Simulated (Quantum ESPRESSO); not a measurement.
# Run report: CuO, projected density-of-states run (part 3 of 3)

Continued. System: CuO (P-6m2, 2 atoms in the cell). Method: Kohn-Sham DFT of a periodic cell, LDA, DFT+U, SSSP 1.3 efficiency PBE, no spin polarisation (Quantum ESPRESSO 7.5); cutoff 748.31 eV, 11×11×10 k-mesh, fermi-dirac of 0.05 eV. The structure was built on a prototype by a generator; it need not be a known phase.

Geometry of the input (Å; fractional positions):
```
2.8363  0.0000  0.0000
-1.4182  2.4563  0.0000
0.0000  0.0000  2.7681
Cu 0.0000  0.0000  0.0000
O  0.6667  0.3333  0.5000
```

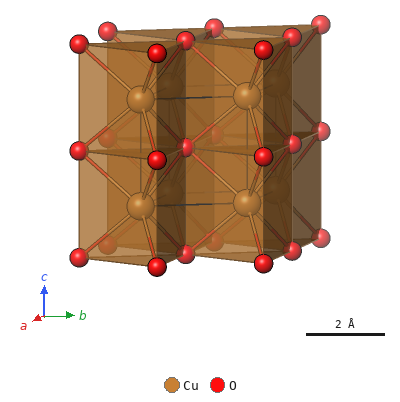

**Figure 1.** The structure (polyhedral view of the cell of the calculation, seen slightly off an axis; polyhedra are completed across the faces of the cell).

### The program's output, continued
```
    -7.8614   3.0105   4.6218   5.4896   6.5851   7.4566   7.8112   8.0292
     9.7829  15.8855  20.5468  21.7155  25.1240  25.2005  34.5915  35.5885
    37.7486  42.5448

          k = 0.1818 0.4199 0.0000 (   887 PWs)   bands (ev):

    -8.2769   3.1977   5.4617   5.4685   6.6384   7.2193   7.5384   8.0020
     9.6296  15.5358  19.6839  22.9329  27.3130  28.6546  32.8931  33.8968
    36.3003  41.7714

          k = 0.1818 0.4199 0.1025 (   897 PWs)   bands (ev):

    -8.2245   3.3031   5.1454   5.5168   6.6078   7.2285   7.7298   8.0606
     9.4240  15.7552  19.6384  23.0244  25.8926  29.1653  31.6818  35.6828
    37.2981  40.8102

          k = 0.1818 0.4199 0.2049 (   896 PWs)   bands (ev):

    -8.0833   3.5707   4.6507   5.3345   6.6046   7.3918   7.8363   8.2542
     9.1553  16.0757  19.5520  23.1416  24.3778  27.6338  32.5045  37.0989
    39.0538  40.4746

          k = 0.1818 0.4199 0.3074 (   894 PWs)   bands (ev):

    -7.9005   3.7956   4.1451   5.1932   6.6723   7.5210   7.8366   8.2250
     9.3566  16.0168  19.5614  22.5389  24.1211  25.9939  33.7807  36.8660
    39.4283  42.7079

          k = 0.1818 0.4199 0.4099 (   892 PWs)   bands (ev):

    -7.7446   3.5193   4.0959   5.2632   6.7182   7.5665   7.8646   8.1016
     9.7185  15.6591  19.7201  21.7266  24.3910  25.0214  34.8365  36.2256
    39.6488  43.3969

          k = 0.1818 0.4199-0.5123 (   898 PWs)   bands (ev):

    -7.6830   3.3499   4.1065   5.3481   6.7228   7.6065   7.8761   8.0336
     9.8765  15.4639  19.8552  21.3370  24.5981  24.6484  35.2412  35.9688
    39.9343  42.8385

          k = 0.1818 0.5249 0.0000 (   907 PWs)   bands (ev):

    -8.0946   2.9598   5.2469   5.3795   6.8367   7.1733   7.5179   7.7747
     9.8250  16.6573  18.7199  22.3144  27.4444  29.2584  32.8642  33.1274
    36.6736  40.4787

          k = 0.1818 0.5249 0.1025 (   895 PWs)   bands (ev):

    -8.0483   3.0627   5.0613   5.3447   6.6730   7.3776   7.6992   7.7948
     9.6171  16.8452  18.5725  22.4509  26.3809  28.4917  32.6681  35.0292
    37.5539  40.2569

          k = 0.1818 0.5249 0.2049 (   893 PWs)   bands (ev):

    -7.9240   3.3140   4.7356   5.0920   6.6738   7.4992   7.7182   8.2761
     9.2402  16.9007  18.4066  22.8401  24.7263  26.8373  33.4506  37.1141
    38.8762  41.0111

          k = 0.1818 0.5249 0.3074 (   892 PWs)   bands (ev):

    -7.7628   3.5414   4.2756   4.9987   6.7840   7.5295   7.7511   8.5251
     9.2732  16.2348  18.5938  23.0125  23.6449  25.5654  34.3891  36.7234
    41.0971  43.0551

          k = 0.1818 0.5249 0.4099 (   892 PWs)   bands (ev):

    -7.6250   3.5789   3.9010   5.1498   6.8702   7.5449   7.8122   8.3906
     9.7128  15.4405  18.7816  22.0416  24.0502  24.8986  35.1932  36.0989
    42.3422  43.4963

          k = 0.1818 0.5249-0.5123 (   896 PWs)   bands (ev):

    -7.5704   3.5203   3.8021   5.2546   6.8988   7.5880   7.8169   8.3145
     9.9196  15.0999  18.8443  21.6324  24.2980  24.6606  35.4834  35.9058
    43.0185  43.2083

          k = 0.2727 0.4724 0.0000 (   894 PWs)   bands (ev):

    -8.0831   3.2158   4.8766   5.3968   6.9364   7.1247   7.3912   7.7484
     9.8599  16.9405  19.2612  21.3570  27.6769  30.3300  32.2328  32.6522
    35.5839  40.6381

          k = 0.2727 0.4724 0.1025 (   905 PWs)   bands (ev):

    -8.0371   3.3290   4.7680   5.2554   6.7961   7.2797   7.6381   7.7584
     9.6586  17.0146  19.1896  21.5245  26.4177  29.2809  31.9456  35.3137
    36.4856  40.5517

          k = 0.2727 0.4724 0.2049 (   888 PWs)   bands (ev):

    -7.9132   3.6011   4.5251   4.9152   6.7389   7.4854   7.7166   8.1788
     9.2778  16.9270  18.9763  22.0698  24.6691  27.1421  33.3141  37.5334
    39.1168  40.3065

          k = 0.2727 0.4724 0.3074 (   887 PWs)   bands (ev):

    -7.7524   3.7923   4.1244   4.8503   6.7741   7.5857   7.7229   8.5130
     9.2441  16.3981  18.6407  22.6453  23.5848  25.6716  34.4250  38.6326
    39.1690  43.2301

          k = 0.2727 0.4724 0.4099 (   894 PWs)   bands (ev):

    -7.6150   3.6912   3.8044   5.1540   6.8130   7.5740   7.7318   8.4774
     9.6793  15.7300  18.2833  22.1491  24.0172  24.9047  34.9813  38.4457
    39.6656  44.1578

          k = 0.2727 0.4724-0.5123 (   892 PWs)   bands (ev):

    -7.5604   3.5362   3.7695   5.3317   6.8217   7.5824   7.7012   8.4518
     9.9027  15.4261  18.1193  21.8756  24.3717  24.6288  35.0486  38.3784
    40.1589  43.6794

          k = 0.2727 0.5774 0.0000 (   908 PWs)   bands (ev):

    -8.0096   3.3092   4.5524   5.3774   7.0854   7.0859   7.3935   7.5721
     9.9437  18.0323  18.7619  20.5667  27.9339  31.2840  31.5266  32.9412
    34.3441  40.4751

          k = 0.2727 0.5774 0.1025 (   899 PWs)   bands (ev):

    -7.9661   3.4298   4.4751   5.2062   6.8584   7.4340   7.5208   7.6109
     9.7466  17.9792  18.6814  20.8416  26.7164  28.9562  32.9447  34.7798
    35.6646  40.4850

          k = 0.2727 0.5774 0.2049 (   885 PWs)   bands (ev):

    -7.8488   3.6952   4.3826   4.7607   6.8097   7.5395   7.5949   8.1889
     9.3346  17.5354  18.4679  21.6961  24.7983  26.9461  33.8239  37.3946
    38.7122  40.6702

          k = 0.2727 0.5774 0.3074 (   884 PWs)   bands (ev):

    -7.6961   3.7568   4.2185   4.6471   6.8352   7.5684   7.6505   8.7788
     9.1098  16.7079  18.0533  22.8095  23.3215  25.6336  34.5675  38.6853
    40.6576  41.8971

          k = 0.2727 0.5774 0.4099 (   888 PWs)   bands (ev):

    -7.5651   3.6622   3.7893   5.1060   6.8680   7.5528   7.6606   8.7037
     9.6350  15.8812  17.5682  22.3161  23.8998  24.9461  34.8688  38.8077
    41.9710  42.6566

          k = 0.2727 0.5774-0.5123 (   888 PWs)   bands (ev):

    -7.5130   3.5959   3.6485   5.3228   6.8806   7.5503   7.6363   8.6540
     9.9082  15.5218  17.3448  22.0288  24.2989  24.7284  34.8607  38.8901
    42.5812  43.4910

     the Fermi energy is     9.3839 ev

!    total energy              =    -248.60364324 Ry
     total all-electron energy =     -3454.330302 Ry
     estimated scf accuracy    <          3.3E-12 Ry
     smearing contrib. (-TS)   =      -0.00160262 Ry
     internal energy E=F+TS    =    -248.60204062 Ry

     The total energy is F=E-TS. E is the sum of the following terms:
     one-electron contribution =     -34.01690145 Ry
     hartree contribution      =      37.71898124 Ry
     xc contribution           =     -51.17338772 Ry
     ewald contribution        =    -107.07307456 Ry
     Hubbard energy            =       0.03531486 Ry
     one-center paw contrib.   =     -94.09297301 Ry

     convergence has been achieved in  11 iterations

     Forces acting on atoms (cartesian axes, Ry/au):

     atom    1 type  1   force =     0.00000000    0.00000000    0.00000000
     atom    2 type  2   force =     0.00000000    0.00000000    0.00000000

     Total force =     0.000000     Total SCF correction =     0.000000

     Computing stress (Cartesian axis) and pressure

          total   stress  (Ry/bohr**3)                   (kbar)     P=     -149.71
  -0.00072003   0.00000000   0.00000000         -105.92        0.00        0.00
   0.00000000  -0.00072003   0.00000000            0.00     -105.92        0.00
   0.00000000   0.00000000  -0.00161307            0.00        0.00     -237.29

=------------------------------------------------------------------------------=
   JOB DONE.
=------------------------------------------------------------------------------=
```

### File pp_density.out
```
This program is part of the open-source Quantum ESPRESSO suite
     for quantum simulation of materials; please cite
         "P. Giannozzi et al., J. Phys.:Condens. Matter 21 395502 (2009);
         "P. Giannozzi et al., J. Phys.:Condens. Matter 29 465901 (2017);
         "P. Giannozzi et al., J. Chem. Phys. 152 154105 (2020);
          URL
     in publications or presentations arising from this work. More details at

     ./tmp/pwscf.save/
     file Cu.paw.z_11.ld1.psl.v1.0.0-low.upf: wavefunction(s)  4S 3D renormalized
     file O.pbe-n-kjpaw_psl.0.1.UPF: wavefunction(s)  2P renormalized

     IMPORTANT: XC functional enforced from input :
     Exchange-correlation= PZ
                           (   1   1   0   0   0   0   0)
     Any further DFT definition will be discarded
     Please, verify this is what you really want

     G-vector sticks info
     --------------------
     sticks:   dense  smooth     PW     G-vecs:    dense   smooth      PW
     Sum         859     433    139                20213     7165    1279

     Using Slab Decomposition

     Calling punch_plot, plot_num =   0
     Writing data to file  density.dat
     Reading data from file  density.dat

     Writing data to be plotted to file density.cube
     Plot Type: 3D                     Output format: Gaussian cube

=------------------------------------------------------------------------------=
   JOB DONE.
=------------------------------------------------------------------------------=
```

### File pp_potential.out
```
This program is part of the open-source Quantum ESPRESSO suite
     for quantum simulation of materials; please cite
         "P. Giannozzi et al., J. Phys.:Condens. Matter 21 395502 (2009);
         "P. Giannozzi et al., J. Phys.:Condens. Matter 29 465901 (2017);
         "P. Giannozzi et al., J. Chem. Phys. 152 154105 (2020);
          URL
     in publications or presentations arising from this work. More details at

     ./tmp/pwscf.save/
     file Cu.paw.z_11.ld1.psl.v1.0.0-low.upf: wavefunction(s)  4S 3D renormalized
     file O.pbe-n-kjpaw_psl.0.1.UPF: wavefunction(s)  2P renormalized

     IMPORTANT: XC functional enforced from input :
     Exchange-correlation= PZ
                           (   1   1   0   0   0   0   0)
     Any further DFT definition will be discarded
     Please, verify this is what you really want

     G-vector sticks info
     --------------------
     sticks:   dense  smooth     PW     G-vecs:    dense   smooth      PW
     Sum         859     433    139                20213     7165    1279

     Using Slab Decomposition

     Calling punch_plot, plot_num =  11
     Writing data to file  potential.dat
     Reading data from file  potential.dat

     Writing data to be plotted to file potential.cube
     Plot Type: 3D                     Output format: Gaussian cube

=------------------------------------------------------------------------------=
   JOB DONE.
=------------------------------------------------------------------------------=
```

### File projwfc.out
```
This program is part of the open-source Quantum ESPRESSO suite
     for quantum simulation of materials; please cite
         "P. Giannozzi et al., J. Phys.:Condens. Matter 21 395502 (2009);
         "P. Giannozzi et al., J. Phys.:Condens. Matter 29 465901 (2017);
         "P. Giannozzi et al., J. Chem. Phys. 152 154105 (2020);
          URL
     in publications or presentations arising from this work. More details at

     ./tmp/pwscf.save/
     file Cu.paw.z_11.ld1.psl.v1.0.0-low.upf: wavefunction(s)  4S 3D renormalized
     file O.pbe-n-kjpaw_psl.0.1.UPF: wavefunction(s)  2P renormalized

     IMPORTANT: XC functional enforced from input :
     Exchange-correlation= PZ
                           (   1   1   0   0   0   0   0)
     Any further DFT definition will be discarded
     Please, verify this is what you really want

     G-vector sticks info
     --------------------
     sticks:   dense  smooth     PW     G-vecs:    dense   smooth      PW
     Sum         859     433    139                20213     7165    1279

     Using Slab Decomposition

     Optimized tetrahedron method (read from file)
     [opt_tetra]  Optimized tetrahedron method is used.

     Calling projwave ....

  Problem Sizes
  natomwfc =           13
  nbnd     =           18
  nkstot   =          264
  npwx     =          918
  nkb      =           26

     Atomic states used for projection
     (read from pseudopotential files):

     state #   1: atom   1 (Cu ), wfc  1 (l=0 m= 1)
     state #   2: atom   1 (Cu ), wfc  2 (l=1 m= 1)
     state #   3: atom   1 (Cu ), wfc  2 (l=1 m= 2)
     state #   4: atom   1 (Cu ), wfc  2 (l=1 m= 3)
     state #   5: atom   1 (Cu ), wfc  3 (l=2 m= 1)
     state #   6: atom   1 (Cu ), wfc  3 (l=2 m= 2)
     state #   7: atom   1 (Cu ), wfc  3 (l=2 m= 3)
     state #   8: atom   1 (Cu ), wfc  3 (l=2 m= 4)
     state #   9: atom   1 (Cu ), wfc  3 (l=2 m= 5)
     state #  10: atom   2 (O  ), wfc  1 (l=0 m= 1)
     state #  11: atom   2 (O  ), wfc  2 (l=1 m= 1)
     state #  12: atom   2 (O  ), wfc  2 (l=1 m= 2)
     state #  13: atom   2 (O  ), wfc  2 (l=1 m= 3)

[... projections at each k point ...]
Lowdin Charges:

     Atom #   1: total charge =  10.6091, s =  0.3363,
     Atom #   1: total charge =  10.6091, p =  0.8042, pz=  0.2726, px=  0.2658, py=  0.2658,
     Atom #   1: total charge =  10.6091, d =  9.4686, dz2=  1.9832, dxz=  1.7770, dyz=  1.7770, dx2-y2=  1.9657, dxy=  1.9657,
     Atom #   2: total charge =   6.3705, s =  1.6935,
     Atom #   2: total charge =   6.3705, p =  4.6769, pz=  1.5406, px=  1.5681, py=  1.5681,
     Atom #   2: total charge =   6.3705, d =  0.0000, dz2=  0.0000, dxz=  0.0000, dyz=  0.0000, dx2-y2=  0.0000, dxy=  0.0000,
     Spilling Parameter:   0.0012

=------------------------------------------------------------------------------=
   JOB DONE.
=------------------------------------------------------------------------------=
```

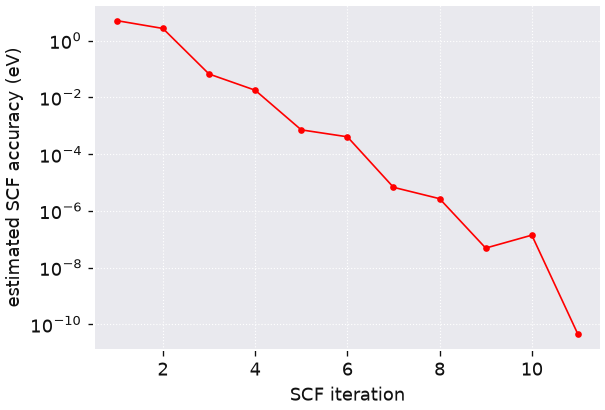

**Figure 2.** Convergence of the self-consistent field: estimated SCF accuracy against the iteration. The field takes 11 iterations in all.

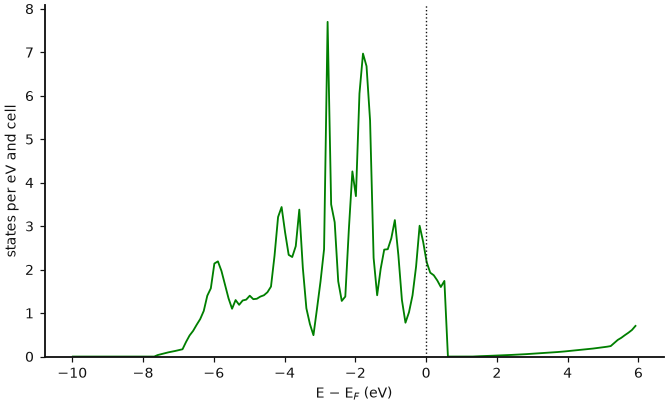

**Figure 3.** Density of states from the levels on the mesh of the run, whose fine structure reflects that mesh, with energies from the Fermi level of the run. At the top of the window the curve may fall because the computed bands end.

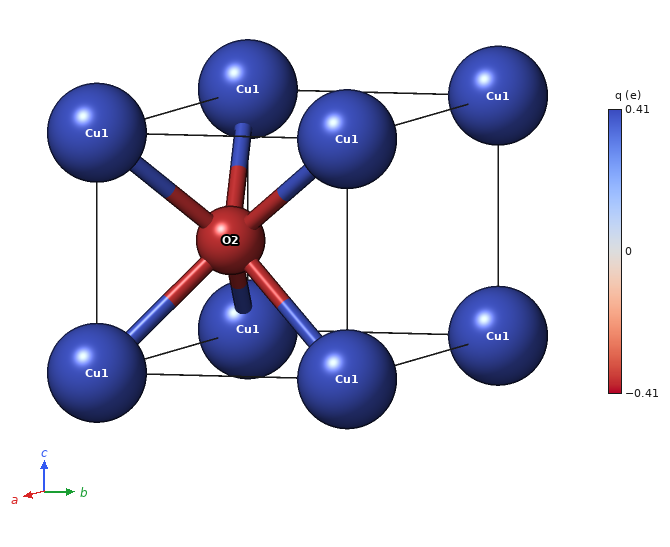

**Figure 4.** Löwdin charges, as the colour of each atom (ball-and-stick view of the cell of the calculation, seen at an oblique angle; atoms are numbered from 1 in the order of the input). By element: Cu +0.39 and O −0.37 e.

### Summary

| quantity | value |
| --- | --- |
| outcome | converged |
| space group (tolerance 0.01 Å) | P-6m2 (187) |
| electrons treated | 17 |
| free energy | −3382.4249 eV |
| Fermi energy | 9.384 eV |
| gap on the k-point mesh | none (metallic) |
| pressure | −14.97 GPa |
| largest force (length of the vector) | under 0.001 eV/Å |
| hardware | 1 thread of Intel Xeon @ 2.50GHz (Skylake/Cascade Lake), 96 GiB of memory available, shared host |
| wall time | 65 s |
| peak memory | 0.14 GiB |

### Remarks

Also noted for this run: potentials made for another functional. Points of doubt noted for this run: potentials made for another functional. The run has no spin polarisation, so a magnetic state may lie lower.
